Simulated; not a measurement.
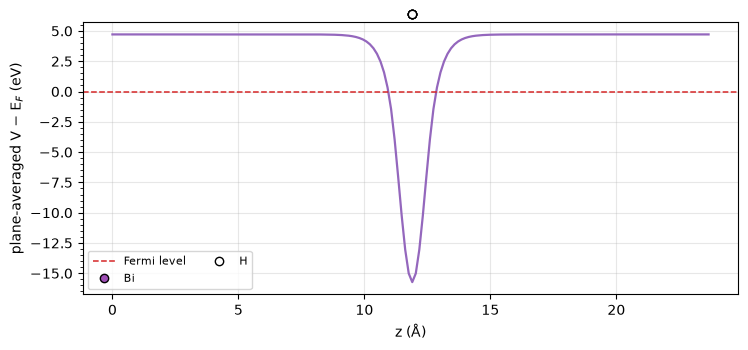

Bi3H2. Plane average of the electrostatic potential energy of an electron across the slab. Circles mark the heights of the atoms.

A structure generated by program, which may or may not match a known phase; computed without spin polarisation.

Theory: DFT PBE, scalar-relativistic, plane waves, PAW.

Core electrons are frozen (PAW), and the valence fields are smoothed inside the atomic spheres.

Question: What is the work function?

Answer: The potential is flat in the vacuum, 4.71 eV above the Fermi level; this is the work function, the same on both faces.

Question: What are the slab's thickness and the vacuum gap?

Answer: The outermost nuclei are 0.0 Å apart, in 1 atomic plane; the rest of the cell's height, 23.8 Å, is vacuum.

The PBE cell relaxation behind this (5 atoms in its input) took 6.3 min (wall time) on one thread of Intel Xeon at 2.7 GHz, with a peak memory of 1 GiB. The host was shared, and the program was a development build.
